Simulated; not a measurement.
Input

```
crystal:
  lattice:
    - [2.3271151823, 1.3435605936, 18.9387881988]
    - [-2.3271151823, 1.3435605936, 18.9387881988]
    - [0.0, -2.6871211372, 18.9387882024]
  atoms:
    - { symbol: Mg, position: [0.000128, 0.000128, 0.000128] }
    - { symbol: Mg, position: [0.200549, 0.200549, 0.200549] }
    - { symbol: Cd, position: [0.399471, 0.399471, 0.399471] }
    - { symbol: Cd, position: [0.800322, 0.800322, 0.800322] }
    - { symbol: Cd, position: [0.599818, 0.599818, 0.599818] }
    - { symbol: Te, position: [0.348989, 0.348989, 0.348989] }
    - { symbol: Te, position: [0.749971, 0.749971, 0.749971] }
    - { symbol: Te, position: [0.150883, 0.150883, 0.150883] }
    - { symbol: Te, position: [0.549398, 0.549398, 0.549398] }
    - { symbol: Te, position: [0.950471, 0.950471, 0.950471] }
basis:
  ecutwfc: 420
kpoints:
  mp_grid: { grid: [6, 6, 6] }
  band_path:
    path:
      - [[0.0, 0.0, 0.0], [-0.5, -0.5, -0.5], [-0.5, -0.17002187, -0.82997813]]
      - [[-0.17002187, 0.17002187, -0.5], [0.0, 0.0, -0.5], [0.0, 0.0, 0.0], [0.0, 0.33501094, -0.33501094]]
      - [[-0.33501094, 0.0, -0.66498906], [-0.5, 0.0, -0.5], [0.0, 0.0, 0.0]]
    npoints: 14
hamiltonian:
  xc: pbe
scf:
  occupations: { method: gaussian, width: 0.02 }
  n_extra_bands: 25
output:
  forces: true
  stress: true
  eigenvalues: true
  populations: true
  dos: { projected: true, de: 0.02, nscf_kmesh: { grid: [9, 9, 9] } }
  bader: true
  write_density: true
  write_potential: true
  elf: true
  volumetric_format: npy
```

Launched as:

```sh
dft run input.yaml --threads 4 --pin off --max-ram 8192MiB --backend cpu --events-out ev --progress --plain --runs-dir out
```

Below, planes, directions and counts refer to the conventional cell (a = 4.65 Å, b = 4.65 Å, c = 56.82 Å, α = 90.00°, β = 90.00°, γ = 120.00°).

Space group R3m; a structure generated by program, which may or may not match a known phase.

Method: DFT PBE, scalar-relativistic, plane waves, PAW.

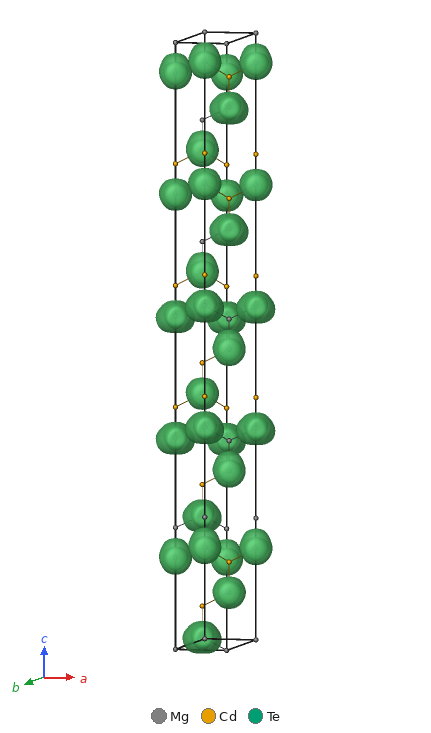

Mg$_{2}$Cd$_{3}$Te$_{5}$. Isosurface of the electron localisation function at 0.6 (green), seen at an oblique angle. Core shells and regions of very low density are left out. Sticks mark near contacts.

In a PAW calculation such maps are meaningful between the atoms, not at the nuclei.

Question: Where are the electrons localised?

Answer: At this value the surface marks out 15 regions wrapped around Te (the valence shell of each), counted in one cell of 30 atoms. Regions shared between cells count once. Along the contacts the grid gives the following. Mg–Te (2.82 Å): the ELF peaks at about 0.85 in the valence shell of Te, 1.4 Å from its nucleus, and is about 0.85 at the midpoint. Cd–Te (2.86 Å): the ELF is about 0.50 at the midpoint and 0.15 at its lowest between the atoms.

Question: Does the calculation give a band gap?

Answer: It is gapped, with a Kohn–Sham gap of 1.1 eV on the k-point mesh, an upper bound to the gap of this method.

Timing: the PBE single point behind this (10 atoms in its input) took 1.8 min (wall time) on 4 threads of Intel Xeon 6975P-C (Granite Rapids), with a peak memory of 2.7 GiB. The host was shared with other jobs. The program was a development build.
